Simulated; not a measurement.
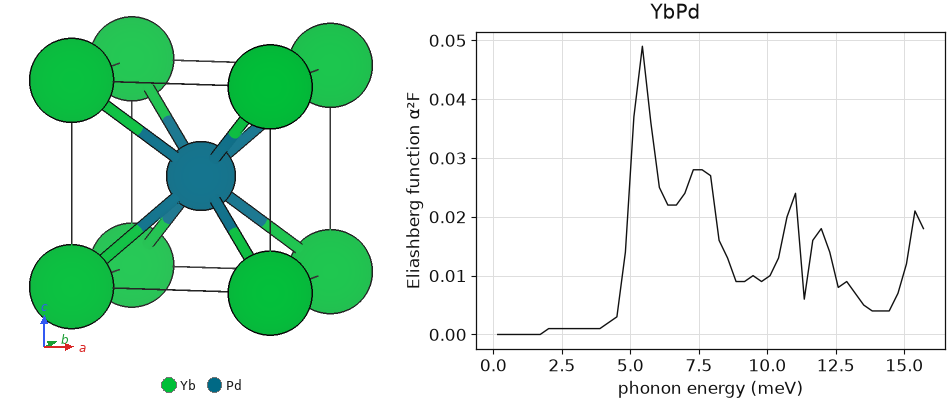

Plotted: Eliashberg function α²F against phonon energy for YbPd, space group Pm-3m (No. 221) (cell built by us, not taken from a database). The cell is drawn beside the plot.

Cell as given: a = 3.427 Å, b = 3.427 Å, c = 3.427 Å, α = 90.00°, β = 90.00°, γ = 90.00°; 2 atoms.

Calculation: plane-wave density functional theory, PAW datasets, Methfessel-Paxton smearing 0.2 eV: Eliashberg function alpha2F from a displaced supercell, averaged over each step of the axis. Level: PBEsol, no spin polarisation.

PAW set soft_2; wave cutoff 420 eV; k mesh 10×10×10; supercell (2, 2, 2); fine mesh 20×20×20.

Where are the peaks of the Eliashberg function, and where does it end?

The strongest peak lies near 5.4 meV, with others near 7.3, 11.0 and 15.4 meV; the spectrum ends near 15.9 meV.

Note: 4f levels without a Hubbard U lie too near the Fermi level; no spin-orbit coupling, which matters for these elements; not converged in the fine mesh; small supercell, couplings not converged in it.

Cost: the PBEsol phonon run behind this took 5.6 min of wall time on 8 threads of Arm Neoverse V2, with a peak memory of 8.6 GiB. The command was `dft run input.yaml --threads 8 --pin off --max-ram 15360MiB --backend cpu --events-out ev --progress --plain --runs-dir out`. The host was shared, and the program was a development build.
